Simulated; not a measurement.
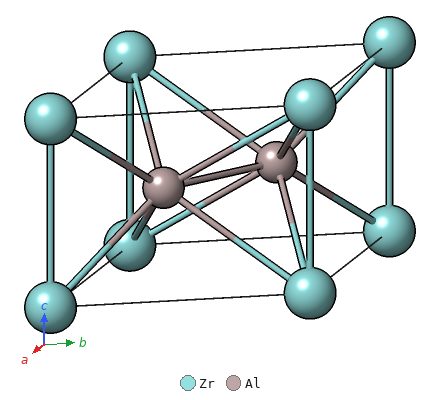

The structure; the drawing may span several cells.

Structure (in its standard cell), the geometry relaxed with DFT PBE, scalar-relativistic, plane waves, PAW; the starting structure was generated, so it need not be a known form of this composition:

```yaml
crystal:
  lattice:
    - [4.41239, 0.00000, 0.00000]
    - [-2.20620, 3.82124, 0.00000]
    - [0.00000, 0.00000, 3.22512]
  atoms:
    - { symbol: Zr, position: [0.00000, 0.00000, 0.00000] }
    - { symbol: Al, position: [0.33333, 0.66667, 0.50000] }
    - { symbol: Al, position: [0.66667, 0.33333, 0.50000] }
```

Predict the [102] zone-axis pattern (120 kV, kinematic, B = 0.8 Å²).

Answer. The spots form a rectangular net whose two shortest vectors correspond to d = 3.82 Å and 1.82 Å, 90.0° apart. They are 0 -1 0 and -2 1 1. The pattern has symmetry 2mm. No reflection of this zone is absent.

Strongest reflections with d > 0.80 Å, one of each family (|F|² from tabulated Gaussian fits of the electron scattering factors, times a small damping for the curvature of the Ewald sphere):

| hkl | d (Å) | I (strongest = 100) |
| --- | --- | --- |
| 2 0 -1 | 1.644 | 100 |
| 0 3 0 | 1.274 | 80 |
| 0 1 0 | 3.821 | 75 |
| 2 1 -1 | 1.318 | 54 |
| 0 2 0 | 1.911 | 25 |
| 4 -2 -2 | 0.910 | 25 |

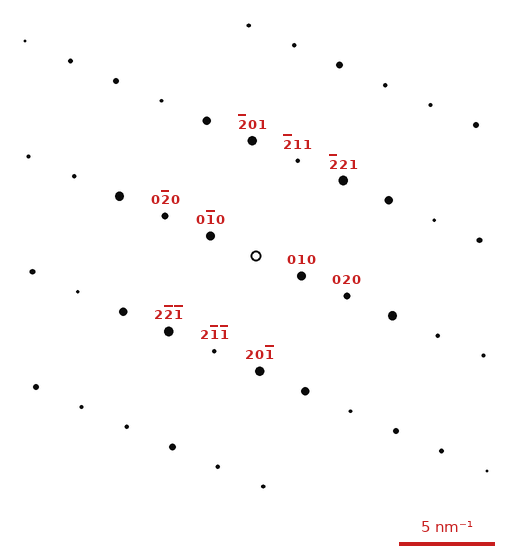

Calculated pattern, seen from the source side with [102] pointing towards the source.

The PBE cell relaxation behind this (3 atoms in its input) took 39 s on one thread (processor not recorded). Command: `dft run input.yaml --threads 1 --pin off --max-ram 2560MiB --backend cpu --events-out ev --progress --plain --runs-dir out`. The program was a development build.
